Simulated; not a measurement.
ZnBr$_{2}$

```cif
data_structure
_symmetry_space_group_name_H-M 'P 1'
_symmetry_Int_Tables_number 1
_cell_length_a 3.7306
_cell_length_b 3.7306
_cell_length_c 18.6353
_cell_angle_alpha 90.000
_cell_angle_beta 90.000
_cell_angle_gamma 120.000
_cell_volume 224.61
loop_
_atom_site_label
_atom_site_type_symbol
_atom_site_fract_x
_atom_site_fract_y
_atom_site_fract_z
_atom_site_occupancy
Zn1 Zn 0.00000 0.00000 0.00000 1
Zn2 Zn 0.66667 0.33333 0.33333 1
Zn3 Zn 0.33333 0.66667 0.66667 1
Br1 Br 0.00000 0.00000 0.25418 1
Br2 Br 0.66667 0.33333 0.58752 1
Br3 Br 0.33333 0.66667 0.92085 1
Br4 Br 0.66667 0.33333 0.07915 1
Br5 Br 0.33333 0.66667 0.41248 1
Br6 Br 0.00000 0.00000 0.74582 1
```

Space group R-3m; started from the CdCl2 (3R octahedral) bulk prototype, which need not be the ambient phase.

Computed with DFT, r2SCAN+rVV10, plane waves, PAW.

The density is the valence pseudo-density of a PAW calculation; it isn't the true density close to the nuclei.

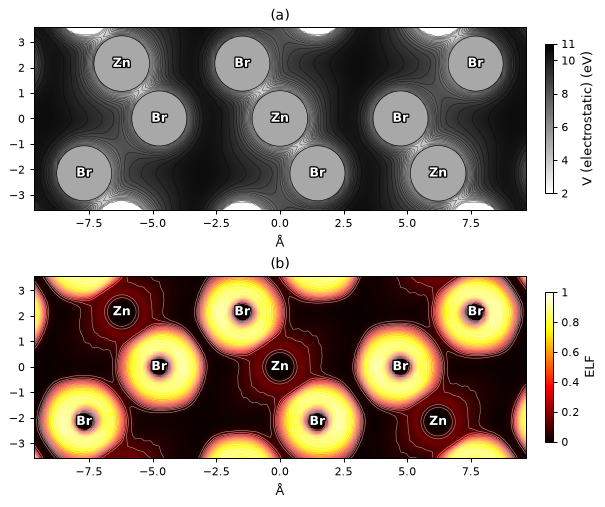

Figure 1. (a) electrostatic potential (local pseudopotential plus Hartree) felt by an electron; (b) electron localisation function on the (110) plane of the conventional cell. Grey discs cover the atomic cores in the potential map.

Q: What do the fields say about this system?

A:
- The plane passes through Zn and Br nuclei.
- Zn–Br (2.61 Å): the ELF is about 0.55 at the midpoint.
- The ELF also peaks beside Br, away from the bonds: lone-pair regions.
- Outside the cores the potential energy rises away from the atoms and is highest about 2.7 Å from the nearest atoms; its zero is arbitrary.

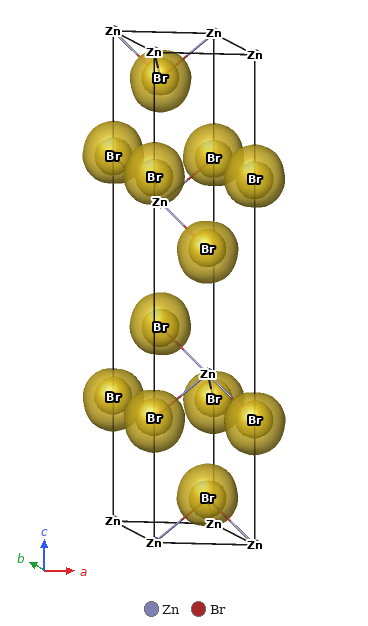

Figure 2. Isosurface of the ELF at 0.8 (yellow), seen slightly off an axis. Only the valence region is drawn (cores and ρ < 0.01 e/Å³ removed). Sticks mark near contacts.

Q: Where are the electrons localised?

A: The ELF exceeds this value in six regions wrapped around Br (the valence shell of each), counted in one cell of 9 atoms. Regions shared between cells count once.

Q: Metal or insulator at this level of theory?

A: It is gapped, with a Kohn–Sham gap of 3.6 eV at the computed k-points (the band edges may lie off the mesh, which would make the gap smaller).

The r2SCAN+rVV10 single point behind this (3 atoms in its input) took 18 s of wall time on 2 threads of Arm Neoverse V2, with a peak memory of 0.71 GiB. Command: `dft run input.yaml --threads 2 --pin off --max-ram 2211MiB --backend cpu --events-out ev --progress --plain --runs-dir out`. The host was shared, and the program was a development build.
